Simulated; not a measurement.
## Electronic structure of AlInGa₅B₃N₁₀ in real space

The calculation's input:

```
crystal:
  lattice:
    - [2.384856, 2.416405, 4.416257]
    - [-2.133011, -2.153619, 4.158943]
    - [6.537729, -4.202295, 2.20129]
  atoms:
    - { symbol: B, position: [0.0973856531, 0.0377488564, 0.589871961] }
    - { symbol: B, position: [0.7187307557, 0.9942833147, 0.417138327] }
    - { symbol: B, position: [0.715546185, 0.4785033561, 0.5870533382] }
    - { symbol: "N", position: [0.6663213166, 0.807094025, 0.5644303264] }
    - { symbol: "N", position: [0.5288636984, 0.3887499342, 0.7641144306] }
    - { symbol: "N", position: [0.9935182631, 0.92459897, 0.7738721298] }
    - { symbol: "N", position: [0.3819014331, 0.895470275, 0.002096306] }
    - { symbol: "N", position: [0.7606293651, 0.8943766296, 0.2331506888] }
    - { symbol: "N", position: [0.6712853018, 0.3174322842, 0.4320605301] }
    - { symbol: "N", position: [0.2107524811, 0.8854111154, 0.4306681488] }
    - { symbol: "N", position: [0.0232446643, 0.3444697727, 0.5802332717] }
    - { symbol: "N", position: [0.8607672772, 0.3946625593, 0.0185367619] }
    - { symbol: "N", position: [0.2742868787, 0.3820341784, 0.1988538047] }
    - { symbol: Al, position: [0.4014971293, 0.0067627285, 0.2151539875] }
    - { symbol: Ga, position: [0.6184666517, 0.9927571313, 0.7749754057] }
    - { symbol: Ga, position: [0.0055443429, 0.0102368161, 0.0084971321] }
    - { symbol: Ga, position: [0.2980971059, 0.5005434349, 0.4099819486] }
    - { symbol: Ga, position: [0.5127394255, 0.503749053, 0.991416276] }
    - { symbol: Ga, position: [0.8927061903, 0.4940687773, 0.2305332004] }
    - { symbol: In, position: [0.1223530664, 0.4993339021, 0.7798565257] }
basis:
  ecutwfc: 420
kpoints:
  mp_grid: { grid: [5, 5, 3] }
hamiltonian:
  xc: pbe
scf:
  occupations: { method: gaussian, width: 0.02 }
  n_extra_bands: 10
output:
  forces: true
  stress: true
  eigenvalues: true
  populations: true
  dos:
    method: { smearing: { sigma: 0.1, scheme: gaussian } }
    projected: true
    de: 0.02
  write_density: true
  write_potential: true
  elf: true
  volumetric_format: npy
```

Launched as:

```sh
dft run input.yaml --threads 4 --pin off --max-ram 9216MiB --backend cpu --events-out ev --progress --plain --runs-dir out
```

Below, planes, directions and counts refer to the conventional cell (a = 5.15 Å, b = 5.57 Å, c = 8.08 Å, α = 70.31°, β = 84.12°, γ = 73.64°).

Space group P1; a generated structure, not necessarily the stable one.

Method: DFT PBE, scalar-relativistic, plane waves, PAW.

Core electrons are frozen (PAW), and the valence fields are smoothed inside the atomic spheres.

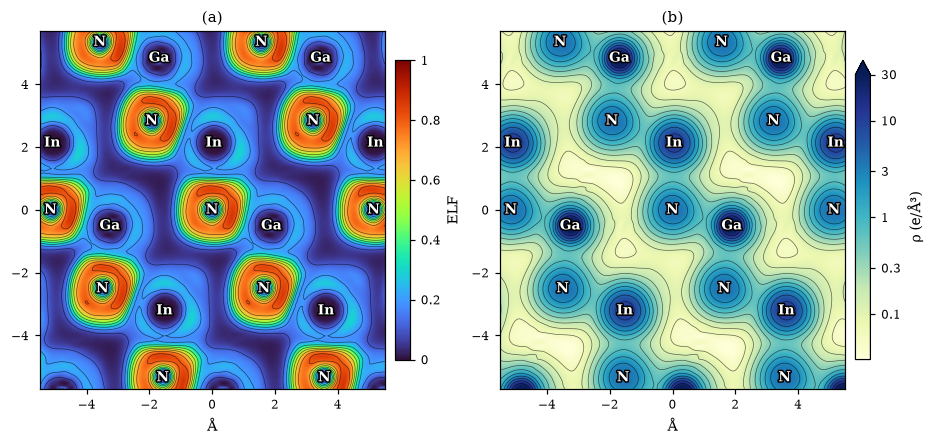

Figure 1. (a) electron localisation function; (b) valence charge density (pseudo) on the (001) plane of the conventional cell.

What does the map show?

The section cuts through N, Ga and In sites. In–N (2.10 Å): ρ at the midpoint is about 0.65 e/Å³; the ELF peaks at about 0.85 in the valence shell of N, 0.7 Å from its nucleus, and is about 0.25 at the midpoint: no localised pair shows between them. Between the atoms the lowest density in this plane is 0.03 e/Å³.

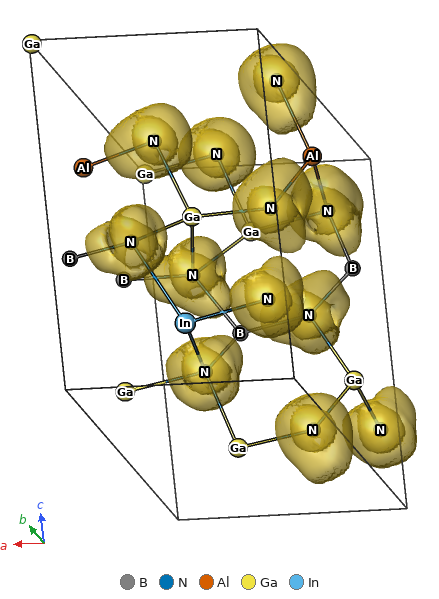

Figure 2. Isosurface of the electron localisation function at 0.75 (yellow), seen at an oblique angle. Only the valence region is drawn (cores and ρ < 0.01 e/Å³ removed). Sticks mark near contacts.

What do the ELF domains correspond to?

At this value the surface marks out nine regions on N in which the atom's valence shell and bonds are merged and one region wrapped around N (its valence shell), counted in one cell of 20 atoms. Regions shared between cells count once. Profiles from the grid: B–N (1.43 Å): the ELF peaks at about 0.90 between the atoms; a shared but strongly polarised pair. Al–N (1.86 Å): the ELF peaks at about 0.90 between the atoms, as expected for a polar covalent bond.

Metal or insulator at this level of theory?

It is gapped, with a Kohn–Sham gap of 1.6 eV on the k-point mesh (the band edges may lie off the mesh, which would make the gap smaller).

The PBE single point behind this (20 atoms in its input) needed 32 s of wall time on 4 threads of Arm Neoverse V2, with a peak memory of 0.93 GiB. The host was shared, so the time is rough. The program was a development build.
